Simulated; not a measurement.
# Run report: In₂O₃, band-structure calculation (part 1 of 2)

The run: band-structure calculation of In₂O₃ (R-3c, 10 atoms in the cell). Method and program: DFT, PBE with spin-orbit coupling, plane waves, PAW.

The structure was built on a prototype by a generator. The geometry comes from this level: r2SCAN. Figures and captions count atoms from 1; the log counts them from 0 in places.

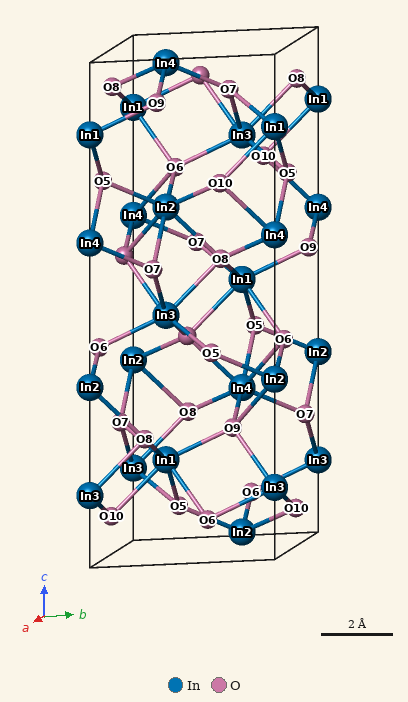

*The structure (ball-and-stick view of the cell 3 times as large as that of the calculation, set on its symmetry axes, seen slightly off an axis; atoms are numbered from 1 in the order of the input).*

Near neighbours in the crystal (not all of them lie inside the picture): In has 6 O at 2.13 to 2.26 Å; O has 4 In at 2.13 to 2.26 Å.

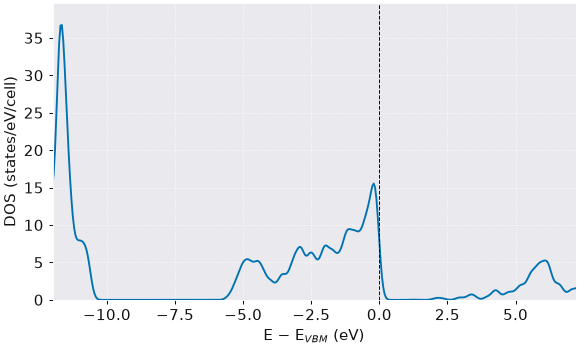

*Density of states (the curve is built from the levels of the k mesh with Gaussians 0.3 eV wide, which also blur the band edges), with energies from the valence-band top.*

There is a gap of 1.23 eV on the k-point mesh. Small ripples come from the finite k-point mesh.

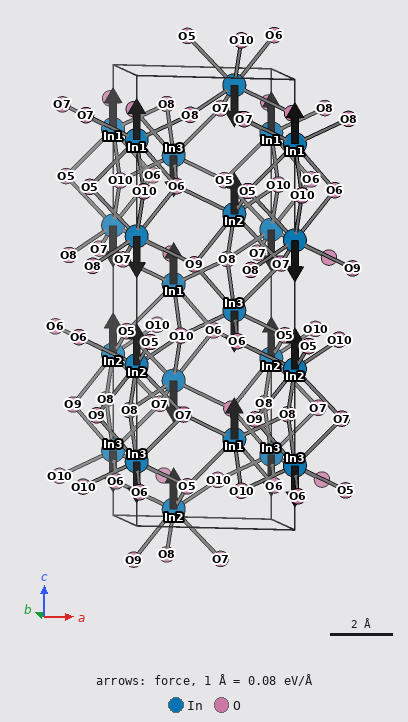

*Forces on the atoms as black arrows (ball-and-stick view of the cell 3 times as large as that of the calculation, set on its symmetry axes, seen at an oblique angle; bonded neighbours outside the cell are drawn too; atoms are numbered from 1 in the order of the input); the smallest are left out.*

The largest act on all 4 In atoms (0.11 eV/Å). The geometry is not a stationary point of this energy.

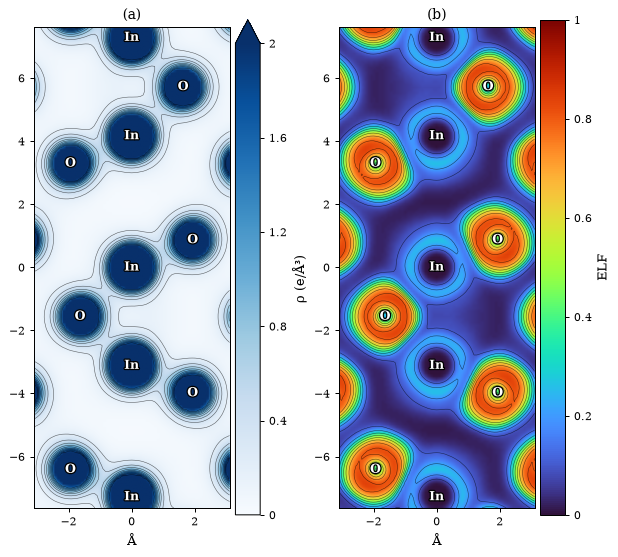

*(a) valence electron density; (b) electron localisation function on the (010) plane of the conventional cell.*

The plane passes through In and O nuclei. In–O (2.13 Å): ρ at the midpoint is about 0.55 e/Å³; the ELF is about 0.15 at the midpoint. In–O (2.26 Å): the density is about 0.42 e/Å³ at the midpoint; the ELF is about 0.15 at the midpoint. Away from the nuclei the density in this plane falls to 0.02 e/Å³ at its lowest. The fields are those of the smooth PAW valence density.

These pictures come from the run below.

The input:
```yaml
crystal:
  lattice:
    - [2.753820859, 1.5899192142, 4.8543403845]
    - [-2.753820859, 1.5899192142, 4.8543403845]
    - [0.0, -3.1798384285, 4.8543403845]
  atoms:
    - { symbol: In, position: [0.8570396382, 0.8570396382, 0.8570396382] }
    - { symbol: In, position: [0.3570396382, 0.3570396382, 0.3570396382] }
    - { symbol: In, position: [0.1429603618, 0.1429603618, 0.1429603618] }
    - { symbol: In, position: [0.6429603618, 0.6429603618, 0.6429603618] }
    - { symbol: O, position: [0.4533861849, 0.0466138151, 0.75] }
    - { symbol: O, position: [0.0466138151, 0.75, 0.4533861849] }
    - { symbol: O, position: [0.5466138151, 0.9533861849, 0.25] }
    - { symbol: O, position: [0.25, 0.5466138151, 0.9533861849] }
    - { symbol: O, position: [0.9533861849, 0.25, 0.5466138151] }
    - { symbol: O, position: [0.75, 0.4533861849, 0.0466138151] }
kpoints:
  mp_grid: { grid: [6, 6, 6] }
  band_path:
    path:
      - [0.0, 0.0, 0.0]
      - [0.5, 0.5, 0.5]
      - [0.7618181255, 0.2381818745, 0.5]
      - [0.5, -0.2381818745, 0.2381818745]
      - [0.5, 0.0, 0.0]
      - [0.3690909373, -0.3690909373, 0.0]
      - [0.6309090627, 0.0, 0.3690909373]
      - [0.5, 0.0, 0.5]
      - [0.0, 0.192708, -0.197917]
    npoints: 1
hamiltonian:
  xc: pbe
scf:
  occupations: { method: fermi_dirac, width: 0.02 }
  n_extra_bands: 12
magnetization:
  noncollinear: true
  spin_orbit: true
output:
  forces: true
  stress: true
  eigenvalues: true
  write_density: true
  write_potential: true
  elf: true
  volumetric_format: npy
```

Launched with:
```bash
dft run input.yaml --threads 4 --pin off --max-ram 7372MiB --backend cpu --events-out ev --progress --plain --runs-dir out
```

Output:
```
scf.n_extra_bands = 12 over 88 filled bands (N_el = 88.0): the run solves 100 bands
Engine: dft, aarch64-unknown-linux-gnu
Pseudopotentials: kind: paw_fr
Pseudopotential: In, paw_fr, valence charge 13, recommended cutoff 420 eV (normal), In.paw#standard-fr
Pseudopotential: O, paw_fr, valence charge 6, recommended cutoff 420 eV (normal), O.paw#standard-fr
Functional definition: PBE
  parameter kappa = 0.804
  parameter beta = 0.06672455060314922
  exchange = pbe_x(kappa = kappa, mu = beta*pi^2/3)
  correlation = pbe_c(beta = beta)
non-collinear run that drives no moment, with spin-orbit: no starting moment large enough to seed its density (crystal.atoms[].spin), no starting occupations that ask for one, no magnetisation constraint and no magnetic field, so the semilocal B_xc is pinned to zero
Crystal: 10 atoms, lattice volume = 127.524 Å³
Basis set: ecut = 420 eV, 2489 PW (Γ), exchange–correlation on 80×80×80 points (8 copies of the dense FFT grid, shifted against one another)
Bands: 100, of which v1, the nominal top of the filled ones, is band 88 counted from 1 (87 counted from 0)
Symmetry: 12 space group operations + 12 with time reversal
Magnetic group: BNS 167.104 (UNI 1334), of the structure as read, at distance tolerance 5.0e-5 Å
k-points: 32 of 216
Projection manifold: j_resolved (fully-relativistic pseudo-atomic orbitals)
Non-local potential: In, projectors of the file, l = 0: 2, l = 1: 4, l = 2: 4, l = 3: 4
Non-local potential: O, projectors of the file, l = 0: 2, l = 1: 4, l = 2: 2
PAW form: soft (Blöchl's): semilocal exchange-correlation on the pseudo side does not see the compensation charge
PAW one-centre angular grid: In, 590 points (default); XC on 64 Gauss nodes
PAW one-centre angular grid: O, 110 points (default); XC on 64 Gauss nodes
Initial density: superposition of atomic densities (chi_scale 0.1, normalization cell, long waves kept (reshape's long-wave potential 0.00 eV rms))
Initial wavefunctions: pseudopotential atomic-orbital guess
Functional: x = pbe(κ = 0.804, μ = 0.2195149727645171), c = pbe(β = 0.06672455060314922)
SCF iter   1: F=—  HF=-25805.225628 eV  |F-HF|=—  |Δ(HF+E_count)|=         —  Δρ=7.16e-2  dr2=4.53e0  dr2_m=0.00e0 (ungated)  ethr=3.10e-3  |M|=0.00e0 ∫|m|=0.00e0 μB  |m|>n=0.0e0 m-floor=0.0e0 τ_xc=0.0e0  β_m=0.30  ⟨swp⟩=6.3  Hψ=6865  notcnv=0  defer=18
preconditioner: auto → Resta (q_TF=auto, 2.565 Å⁻¹)  ε∞=5.0  [insulator: Δε(μ)=1.448 eV  Ē_g=15.422 eV  σ=0.020 eV  W_gap=1.00  n_scr=32 (ndim 8)  ℏωp=30.8 eV  f_vac=0.000  D(μ)=0.00/eV (n_scr^D=0)  ε∞_Penn≈5.0]
spin=Noncollinear: Resta preconditioning applied to the charge; magnetization (m_x, m_y, m_z) channels mix plain (no charge-response kernel on spin).
SCF iter   2: F=—  HF=-25804.559891 eV  |F-HF|=—  |Δ(HF+E_count)|=   6.66e-1  Δρ=4.93e-2  dr2=2.10e0  dr2_m=0.00e0 (ungated)  ethr=3.10e-3  |M|=0.00e0 ∫|m|=0.00e0 μB  |m|>n=0.0e0 m-floor=0.0e0 τ_xc=0.0e0  β_m=0.60  ⟨swp⟩=2.0  Hψ=2004  notcnv=0  defer=148
SCF iter   3: F=—  HF=-25804.017234 eV  |F-HF|=—  |Δ(HF+E_count)|=   5.43e-1  Δρ=7.61e-3  dr2=9.90e-2  dr2_m=0.00e0 (ungated)  ethr=2.39e-3  |M|=0.00e0 ∫|m|=0.00e0 μB  |m|>n=0.0e0 m-floor=0.0e0 τ_xc=0.0e0  β_m=0.62  ⟨swp⟩=2.0  Hψ=2856  notcnv=0  defer=152
SCF iter   4: F=—  HF=-25804.012636 eV  |F-HF|=—  |Δ(HF+E_count)|=   4.60e-3  Δρ=3.66e-3  dr2=1.47e-2  dr2_m=0.00e0 (ungated)  ethr=1.12e-4  |M|=0.00e0 ∫|m|=0.00e0 μB  |m|>n=0.0e0 m-floor=0.0e0 τ_xc=0.0e0  β_m=0.78  ⟨swp⟩=2.0  Hψ=2214  notcnv=0  defer=152
SCF iter   5: F=—  HF=-25804.021156 eV  |F-HF|=—  |Δ(HF+E_count)|=   8.52e-3  Δρ=9.37e-4  dr2=1.40e-3  dr2_m=0.00e0 (ungated)  ethr=1.67e-5  |M|=0.00e0 ∫|m|=0.00e0 μB  |m|>n=0.0e0 m-floor=0.0e0 τ_xc=0.0e0  β_m=0.89  ⟨swp⟩=2.0  Hψ=2208  notcnv=0  defer=152
SCF iter   6: F=—  HF=-25804.022337 eV  |F-HF|=—  |Δ(HF+E_count)|=   1.18e-3  Δρ=1.77e-4  dr2=4.69e-5  dr2_m=0.00e0 (ungated)  ethr=1.59e-6  |M|=0.00e0 ∫|m|=0.00e0 μB  |m|>n=0.0e0 m-floor=0.0e0 τ_xc=0.0e0  β_m=0.94  ⟨swp⟩=2.0  Hψ=2527  notcnv=0  defer=152
SCF iter   7: F=—  HF=-25804.022539 eV  |F-HF|=—  |Δ(HF+E_count)|=   2.02e-4  Δρ=3.74e-5  dr2=2.34e-6  dr2_m=0.00e0 (ungated)  ethr=5.33e-8  |M|=0.00e0 ∫|m|=0.00e0 μB  |m|>n=0.0e0 m-floor=0.0e0 τ_xc=0.0e0  β_m=0.97  ⟨swp⟩=2.6  Hψ=3004  notcnv=0  defer=152
SCF iter   8: F=-25804.022542 eV  HF=-25804.022542 eV  |F-HF|=1.24e-7  |Δ(HF+E_count)|=   3.24e-6  Δρ=8.03e-6  dr2=8.61e-8  dr2_m=0.00e0 (ungated)  ethr=1.14e-10  |M|=0.00e0 ∫|m|=0.00e0 μB  |m|>n=0.0e0 m-floor=0.0e0 τ_xc=0.0e0  ⟨swp⟩=14.3  Hψ=12646  notcnv=0
SCF 1 converged in 8 iterations: F = -25804.022542 eV  dr2 = 8.61e-8
  greatest PAW one-centre occupation: 0.989 electrons in one spin orbital (limit 2), on the In atom at site 1 (counted from 0), in its partial waves of l = 2
NSCF: frozen V_eff on 9 k-points
SCF converged after 8 iterations
Magnetization: |M| = 0.0000 μB,  M = (+0.0000, +0.0000, +0.0000) μB
Absolute magnetization: 0.0000 μB (∫|m|)
  site 0: m = (+0.0000, +0.0000, +0.0000) μB, |m| = 0.0000 μB  (R = 0.88 Å)
  site 1: m = (+0.0000, +0.0000, +0.0000) μB, |m| = 0.0000 μB  (R = 0.88 Å)
  site 2: m = (+0.0000, +0.0000, +0.0000) μB, |m| = 0.0000 μB  (R = 0.88 Å)
  site 3: m = (+0.0000, +0.0000, +0.0000) μB, |m| = 0.0000 μB  (R = 0.88 Å)
  site 4: m = (+0.0000, +0.0000, +0.0000) μB, |m| = 0.0000 μB  (R = 0.88 Å)
  site 5: m = (+0.0000, +0.0000, +0.0000) μB, |m| = 0.0000 μB  (R = 0.88 Å)
  site 6: m = (+0.0000, +0.0000, +0.0000) μB, |m| = 0.0000 μB  (R = 0.88 Å)
  site 7: m = (+0.0000, +0.0000, +0.0000) μB, |m| = 0.0000 μB  (R = 0.88 Å)
  site 8: m = (+0.0000, +0.0000, +0.0000) μB, |m| = 0.0000 μB  (R = 0.88 Å)
  site 9: m = (+0.0000, +0.0000, +0.0000) μB, |m| = 0.0000 μB  (R = 0.88 Å)
Free energy (F): -25804.022542 eV
Harris-Foulkes:  -25804.022542 eV  (|F-HF|=1.24e-7)
Internal energy: -25804.022542 eV  (E = F + TS)
E sigma→0 (E₀):  -25804.022542 eV
Fermi energy:    9.469723 eV
--- Per-component energies (eV) ---
  E_band       = 27.108308
  E_kinetic    = 2034.701211
  E_local      = -5905.044839  (includes V_loc(G=0)·N_el)
  E_nonlocal   = 1774.724053
  E_hartree    = 2272.080878
  E_xc         = -1298.562369
  E_vxc        = -956.722662  (∫ρ·V_xc dr)
  E_paw        = -17601.244205  (= ΣΔE_a)
  E_vpaw       = -1464.729752  (= ΣTr[D̂ρ^β])
  E_aug_tail   = 0.014397  (compensation charges beyond the density's cutoff)
  E_ewald      = -7080.691667
  E_smearing   = -0.000000  (= −TS)
  E_closure    = -0.000000  (closes the sum)
  Σ components = -25804.022542   (vs F -25804.022542, Δ=0.00e0)
--- Forces (eV/Å), atoms counted from 1 ---
  atom   1  In    -0.00000000    -0.00000000     0.10936150
  atom   2  In     0.00000000    -0.00000000     0.10936150
  atom   3  In     0.00000000     0.00000000    -0.10936150
  atom   4  In    -0.00000000     0.00000000    -0.10936150
  atom   5  O     -0.00459364    -0.00000000    -0.00000000
  atom   6  O      0.00229682     0.00397821     0.00000000
  atom   7  O      0.00459364     0.00000000     0.00000000
  atom   8  O     -0.00229682     0.00397821     0.00000000
  atom   9  O     -0.00229682    -0.00397821    -0.00000000
  atom  10  O      0.00229682    -0.00397821    -0.00000000
  max |Σ_I F_I| component: 2.60e-18 eV/Å
--- Stress (GPa, compression-positive) ---
        6.513078       0.000000      -0.000000
        0.000000       6.513078       0.000000
       -0.000000       0.000000       5.913928
  P = ⅓ Tr σ = 6.3134 GPa (63.134 kbar)
--- Band table (eV; the first three rows and the last of 32) ---
  k-point 0: bands = ["-8.7494", "-8.7494", "-7.8849", "-7.8849", "-7.8843", "-7.8843", "-7.6689", "-7.6689", "-7.6656", "-7.6656", "-7.5791", "-7.5791", "-3.8793", "-3.8793", "-3.7703", "-3.7703", "-3.7161", "-3.7161", "-3.7157", "-3.7157", "-3.6383", "-3.6383", "-3.4011", "-3.4011", "-3.3166", "-3.3166", "-3.2555", "-3.2555", "-3.1172", "-3.1172", "-2.9730", "-2.9730", "-2.9088", "-2.9088", "-2.8965", "-2.8965", "-2.8536", "-2.8536", "-2.8295", "-2.8295", "-2.7606", "-2.7606", "-2.6407", "-2.6407", "-2.5558", "-2.5558", "-2.4261", "-2.4261", "-1.8936", "-1.8936", "-1.8349", "-1.8349", "3.2131", "3.2131", "3.5777", "3.5777", "4.7740", "4.7740", "4.8857", "4.8857", "5.5488", "5.5488", "5.8643", "5.8643", "6.1868", "6.1868", "6.2419", "6.2419", "6.3897", "6.3897", "8.0351", "8.0351", "8.0945", "8.0945", "8.3366", "8.3366", "8.4400", "8.4400", "8.4572", "8.4572", "8.5683", "8.5683", "8.5738", "8.5738", "8.7743", "8.7743", "8.7902", "8.7902", "10.0538", "10.0538", "14.3434", "14.3434", "15.0313", "15.0313", "16.0772", "16.0772", "17.7682", "17.7682", "18.0174", "18.0174"]
```

Timing: the run behind this (10 atoms in its input) took 47 s of wall time on 4 threads of Arm Neoverse V2, with a peak memory of 1.4 GiB. The host was shared with other jobs. The program was a development build.
